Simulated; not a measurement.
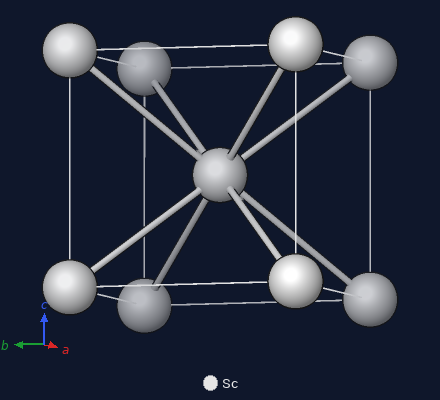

The structure; the drawing may span several cells.

Given this structure, coordinates from a relaxation with the program, DFT PBEsol, scalar-relativistic, plane waves, PAW; the starting structure was generated, so it need not be a known form of this composition, written in its standard cell:

```
Sc
1.0
     3.62673    0.00000    0.00000
     0.00000    3.62673    0.00000
     0.00000    0.00000    3.62673
Sc
2
Direct
  0.00000 0.00000 0.00000
  0.50000 0.50000 0.50000
```

What does the kinematic electron diffraction pattern along [111] look like at 200 kV (B = 0.8 Å²)?

The spots form a hexagonal net with both shortest vectors at d = 2.56 Å, 60.0° apart. They are -1 1 0 and -1 0 1. The pattern has symmetry 6mm. No reflection of this zone is absent.

Strongest reflections with d > 0.80 Å, one of each family (|F|² from tabulated Gaussian fits of the electron scattering factors, times a small damping for the curvature of the Ewald sphere):

```json
{"hkl": "1 0 -1", "d (Å)": "2.564", "I (strongest = 100)": "100"}
{"hkl": "2 -1 -1", "d (Å)": "1.481", "I (strongest = 100)": "27"}
{"hkl": "2 0 -2", "d (Å)": "1.282", "I (strongest = 100)": "18"}
{"hkl": "3 -1 -2", "d (Å)": "0.969", "I (strongest = 100)": "7"}
{"hkl": "3 0 -3", "d (Å)": "0.855", "I (strongest = 100)": "4"}
```

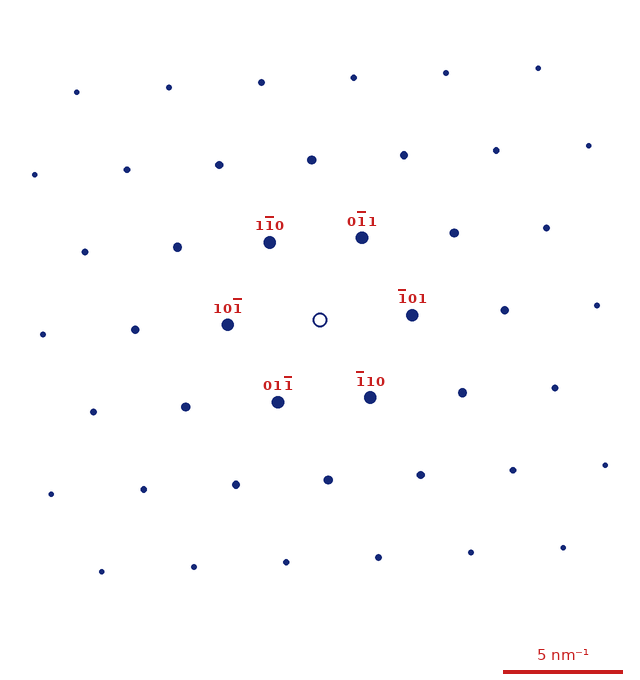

Calculated pattern, seen from the source side with [111] pointing towards the source.

Run time: the PBEsol cell relaxation behind this took 15 s of wall time on one thread (processor not recorded). The program was a development build.
